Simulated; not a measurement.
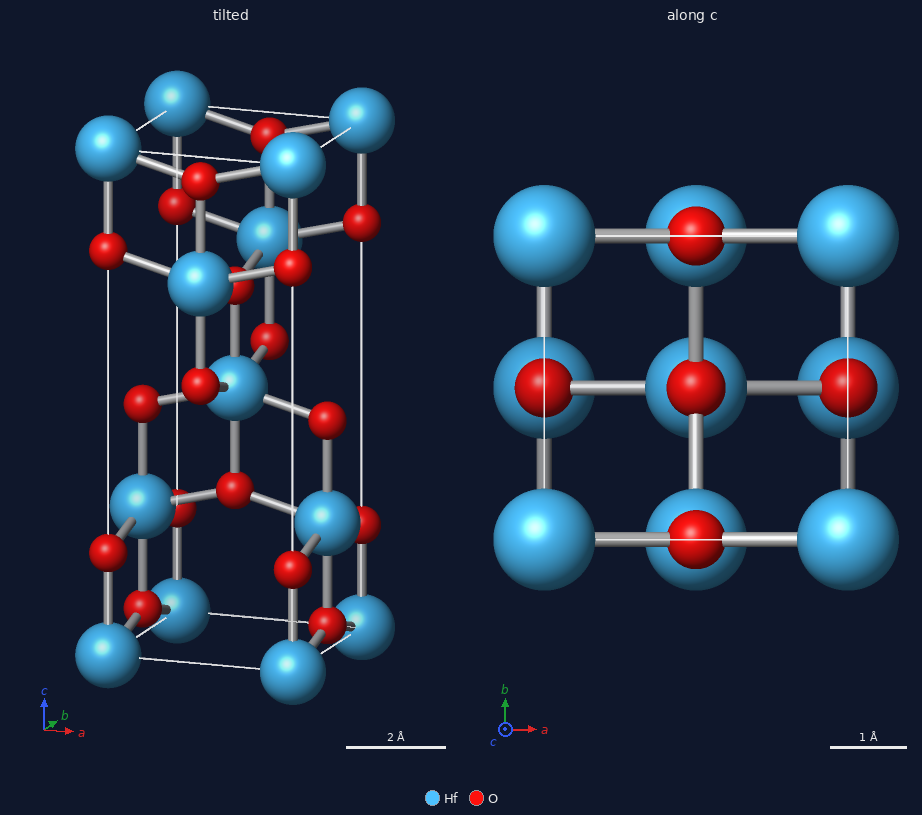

Ball-and-stick representation of a periodic structure, projected slightly off an axis and along the c axis. The conventional unit cell is drawn as a box. Cell: a = 4.02 Å, b = 4.02 Å, c = 10.65 Å, α = 90.00°, β = 90.00°, γ = 90.00°.

Its origin is a structure type filled with these elements by a generator (whether the compound takes this form wasn't checked). Earlier steps of the study may have refined or changed the cell and positions. It was the input of a calculation with the program.

Question: Notes on the structure:

Answer: The formula is HfO$_{2}$. Space group: I4_1/amd (No. 141). Lattice: body-centred tetragonal. The prototype is anatase. The cell comprises 4 formula units: 4 Hf, 8 O. Each Hf is bonded to six O at about 2.1 Å. O is coordinated by three Hf at about 2.1 Å. Some metal-metal contacts may not be counted. The bonds build a three-dimensional framework.

Setup: DFT PBE, scalar-relativistic, plane waves, PAW; a kinetic-energy cutoff of 420 eV, k-points about 0.28 Å⁻¹ apart, Gaussian smearing of 0.02 eV, no spin polarisation.

Question: Is it conducting or gapped at this level?

Answer: An insulator at this level, with a gap of 4.43 eV, indirect.

Question: What charge does Bader's analysis assign to each element?

Answer: Hf +2.64 e; O -1.32 e.

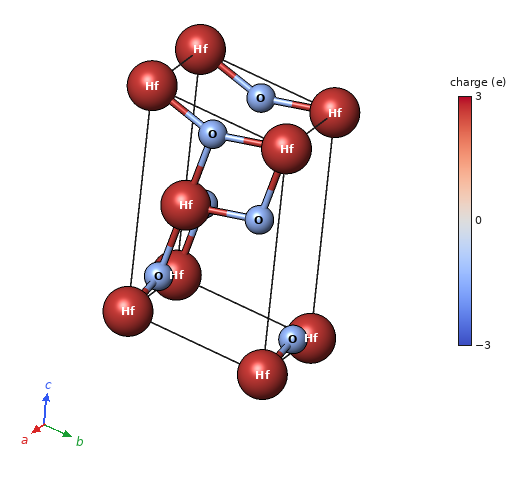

The atoms coloured by those charges. The run's cell of 6 atoms is drawn in a reduced setting, so axes and origin can differ from the first picture.

Question: Is the structure relaxed at this level of theory?

Answer: Yes. All forces vanish to within 0.01 eV/Å. The pressure is 0.0 GPa, close to zero.

Time and hardware: the PBE single point behind this (6 atoms in its input) took 1.9 min of wall time on one thread of Arm Neoverse V1, with a peak memory of 0.64 GiB. The command was `dft run input.yaml --threads 1 --pin off --max-ram 2560MiB --backend cpu --events-out ev --progress --plain --runs-dir out`. The host was shared, and the program was a development build.
